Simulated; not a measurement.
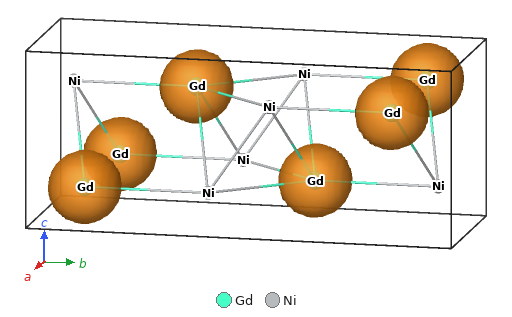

Figure. GdNi. Isosurface of the spin density (up minus down) at +0.3 e/Å³ (orange), seen slightly off an axis. Sticks mark near contacts.

Space group Cmcm; a generated structure, not necessarily the stable one; built by placing these elements on a known structure type; spin-polarised.

Theory: DFT PBEsol, scalar-relativistic, plane waves, PAW.

In a PAW calculation such maps are meaningful between the atoms, not at the nuclei.

```cif
data_structure
_symmetry_space_group_name_H-M 'P 1'
_symmetry_Int_Tables_number 1
_cell_length_a 3.6917
_cell_length_b 10.0870
_cell_length_c 4.1872
_cell_angle_alpha 90.000
_cell_angle_beta 90.000
_cell_angle_gamma 90.000
_cell_volume 155.92
loop_
_atom_site_label
_atom_site_type_symbol
_atom_site_fract_x
_atom_site_fract_y
_atom_site_fract_z
_atom_site_occupancy
Gd1 Gd 0.00000 0.13932 0.25000 1
Gd2 Gd 0.50000 0.63932 0.25000 1
Gd3 Gd 0.00000 0.86068 0.75000 1
Gd4 Gd 0.50000 0.36068 0.75000 1
Ni1 Ni 0.00000 0.42818 0.25000 1
Ni2 Ni 0.50000 0.92818 0.25000 1
Ni3 Ni 0.00000 0.57182 0.75000 1
Ni4 Ni 0.50000 0.07182 0.75000 1
```

Question: Where is the spin, and how is it ordered?

Answer: The spin density sits on Gd: +7.0 μB (×4) in one cell of 8 atoms: parallel moments (a ferromagnetic arrangement) in this solution. The cell of the calculation (4 atoms) carries 14.4 μB of net spin moment.

The PBEsol cell relaxation behind this (4 atoms in its input) took 2.8 min on 8 threads of Arm Neoverse V1, with a peak memory of 1 GiB. The command was `dft run input.yaml --threads 8 --pin off --max-ram 14336MiB --backend cpu --events-out ev --progress --plain --runs-dir out`. The host was shared with other jobs. The program was a development build.
